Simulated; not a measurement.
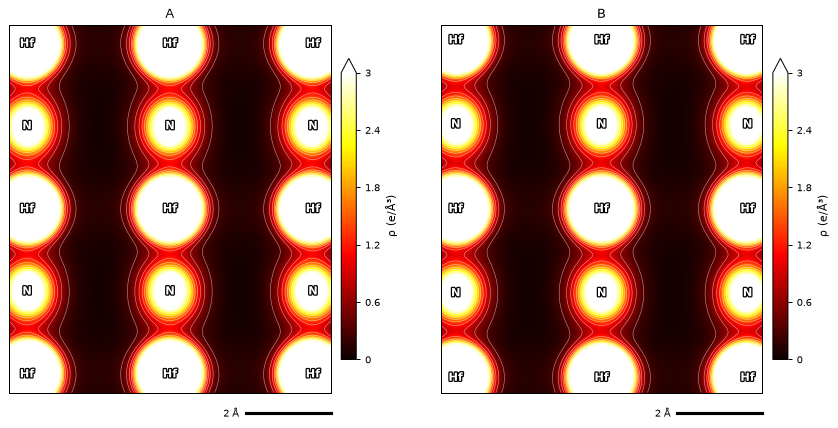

HfN. The valence electron density of two cells that differ in size, on the (100) plane of each (indices in the axes of the calculation cell), at one length scale and on one colour scale: B has 20.3 Å³ an atom and A 19.0.

The calculation used Kohn-Sham DFT of a periodic cell, PBE, built-in PAW.

What changes from the larger cell to the smaller?

Answer. From the larger cell to the smaller, the shortest Hf–N contact goes from 1.98 to 1.94 Å, and the density at its midpoint from 1.1 to 1.2 e/Å³; the pressure goes from 0.6 to 9 GPa.

Of two timed runs behind this (PBE single point), the shorter needed 1.9 s of wall time and the longer 2 s, on one thread of Intel Xeon at 2.3 GHz. Shared hosts; development build.
